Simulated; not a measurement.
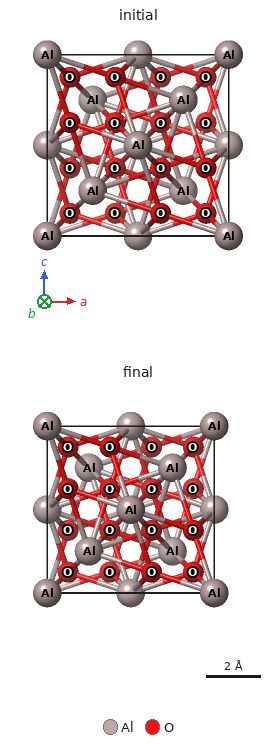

The structure of solid AlO2 (a generated structure, set up in Fd-3m) (coarse preliminary run) before (top) and after (bottom) a relaxation, at one scale.

The picture is a ball-and-stick view of the conventional cell (4 times the calculation's cell), seen along the b axis. Lengths and directions refer to the drawn axes.

Level of theory: DFT PBE, scalar-relativistic, plane waves, PAW. (plane-wave cutoff 420 eV; k-point mesh 4 × 4 × 4; occupations gaussian; smearing width 0.1 eV; collinear spin; cell and atoms relaxed; force threshold 0.04 eV/Å; at most 70 steps)

**Describe what moved and what it gained.**

No atom moves by more than 0.005 Å relative to the cell. Cell: a = b = c 6.791 → 6.247 Å (−8.0 %). Volume −22.1 %. Among the contacts that change: Al–O 2.815 → 2.590 Å. The space group stays Fd-3m (No. 227). The energy falls by 135 meV per atom in 5 accepted moves (8 points after the start). All forces vanish by symmetry, so only the cell relaxes. Pressure: −9.96 GPa at the start and −0.01 GPa at the end. The line search rejected the trial step at point 3 of the run, counted from 0. At 2 points the geometry stayed and the basis and grid were re-selected for the new cell (energy shift of 3.8 meV per atom at most each time). The program noted that the starting moments weren't kept.

Timing: the PBE cell relaxation behind this (6 atoms in its input) took 29 s on one thread of Arm Neoverse V1, with a peak memory of 0.32 GiB. The command was `dft run input.yaml --threads 1 --pin off --max-ram 2560MiB --backend cpu --events-out ev --progress --plain --runs-dir out`. The host was shared, so the time is rough. The program was a development build.
